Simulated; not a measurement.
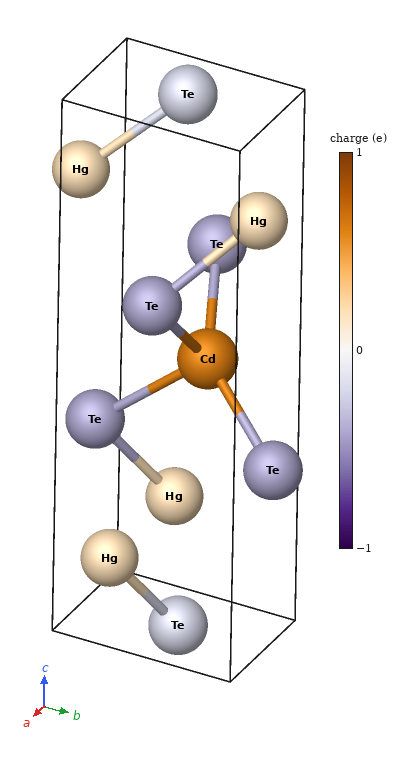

Shown here is a ball-and-stick view of the crystal, taken slightly off an axis. The frame is the simulation cell; atoms at its boundary are shown with their periodic copies. The atoms of this CdHg2Te3 cell are coloured by their Bader charge.

Method used: DFT r2SCAN, scalar-relativistic, plane waves, PAW. It ran with a 500 eV plane-wave basis, Brillouin-zone sampling on an 8×8×4 mesh, Gaussian smearing of 0.02 eV, no spin polarisation.

Question: Summarise the charge transfer.

Answer: Most positive: Cd; most negative: Te. Charges: about Cd +0.6 e; Hg +0.2 e; Te -0.4 to -0.2 e.

Provenance: a structure type filled with these elements by a generator (whether the compound takes this form wasn't checked). Earlier steps of the study may have refined or changed the cell and positions. It went into a calculation with the program.

Time and hardware: the r2SCAN single point behind this (6 atoms in its input) took 7.7 min (wall time) on one thread of Intel Xeon 6975P-C (Granite Rapids), with a peak memory of 2 GiB. The host was shared, and the program was a development build.
